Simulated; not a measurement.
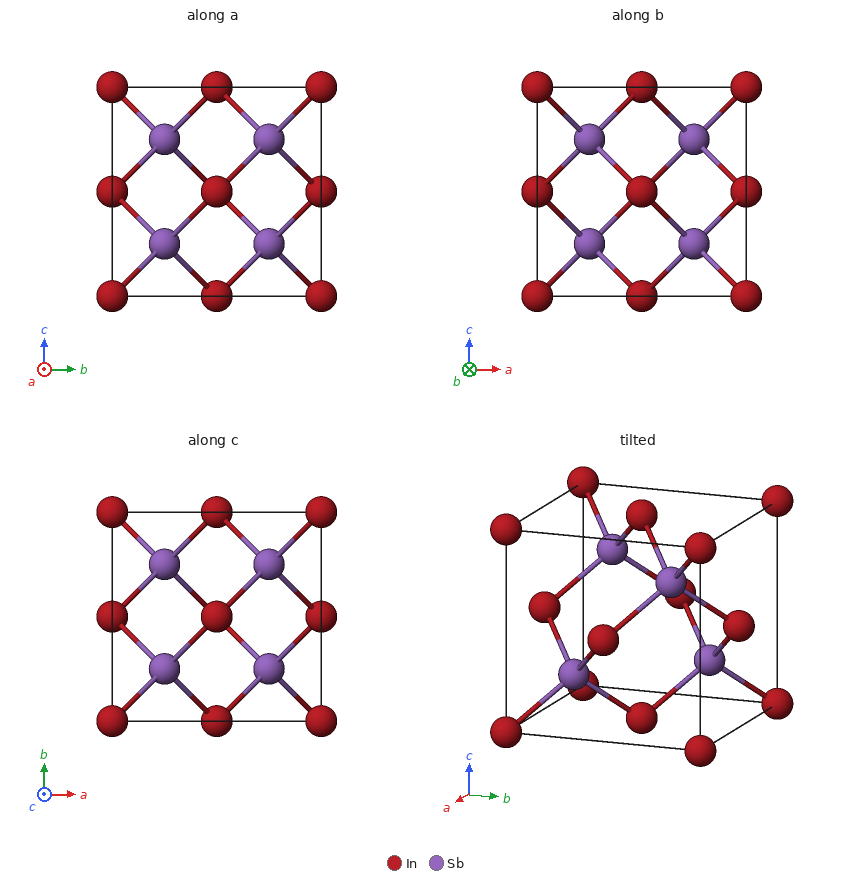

The figure gives a ball-and-stick picture of the atoms, viewed along the a axis, along the b axis, along the c axis and slightly off an axis. Thin lines show the conventional unit cell, with boundary atoms drawn in all their periodic places.

Lattice parameters: a = 6.559 Å, b = 6.559 Å, c = 6.559 Å, α = 90.00°, β = 90.00°, γ = 90.00°. Put a along x and b in the xy plane.

Give the structure in the form of a POSCAR file.

```
In Sb
1.0
     6.559    0.000    0.000
     0.000    6.559    0.000
     0.000    0.000    6.559
In Sb
4 4
Direct
  0.0000 0.0000 0.0000
  0.0000 0.5000 0.5000
  0.5000 0.0000 0.5000
  0.5000 0.5000 0.0000
  0.2500 0.2500 0.7500
  0.2500 0.7500 0.2500
  0.7500 0.2500 0.2500
  0.7500 0.7500 0.7500
```

It goes back to a structure type filled with these elements by a generator (whether the compound takes this form wasn't checked). Earlier steps of the study may have refined or changed the cell and positions. A calculation with the program used it as input.

Cost: the run behind this (2 atoms in its input) took 5.1 s on one NVIDIA H100 GPU, with 2 threads of AMD EPYC 7R13 (Zen 3). The host was shared, and the program was a development build.
